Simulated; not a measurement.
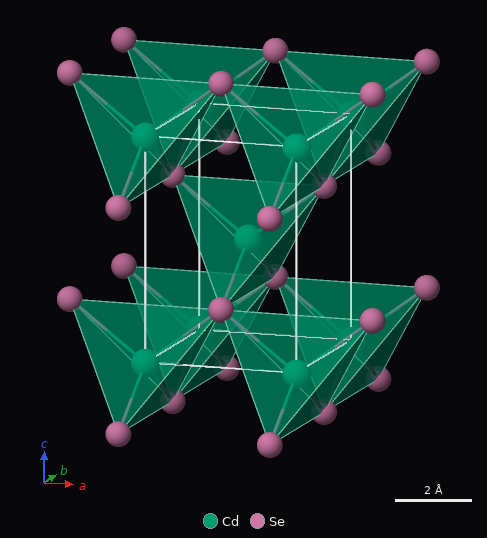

We look at a polyhedral model of the crystal slightly off an axis. The box is the conventional unit cell; atoms on or close to its faces, edges and corners are drawn wherever they repeat. Some neighbours outside the box are added.

CdSe, space group Imm2 (No. 44), a = 4.248 Å, b = 4.429 Å, c = 6.136 Å, α = 90.00°, β = 90.00°, γ = 90.00°. It goes back to a structure type filled with these elements by a generator (whether the compound takes this form wasn't checked). The cell was then strained or its atoms displaced on purpose. It went into a calculation with the program.

This one geometry was computed with an electronic-structure code (DFT, plane waves, PAW) at three levels of theory: HSE06, PBE and r2SCAN. It was relaxed with r2SCAN and then strained.

How does the band gap change with the level of theory?

PBE: a gap of 0.46 eV, direct; r2SCAN: a gap of 0.93 eV, direct; HSE06: a gap of 1.37 eV, direct.

Collect the results in a table.

| level | cutoff (eV) | k-mesh of the run's cell | gap (eV) | pressure (GPa) |
| --- | --- | --- | --- | --- |
| HSE06 | 420 | 6×6×6 | 1.37 | 0.2 |
| PBE | 420 | 8×8×8 | 0.46 | 1.4 |
| r2SCAN | 500 | 8×8×8 | 0.93 | -0.1 |

Gaps are taken on the k-mesh, the band path or extra points of each run.

Wall time of the runs with 2 atoms in the input: PBE single point, 3.3 s; r2SCAN single point, 8.2 s; HSE06 single point, 63 s. They ran on 4 threads (processor not recorded). This isn't a like-for-like benchmark. The program was a development build.
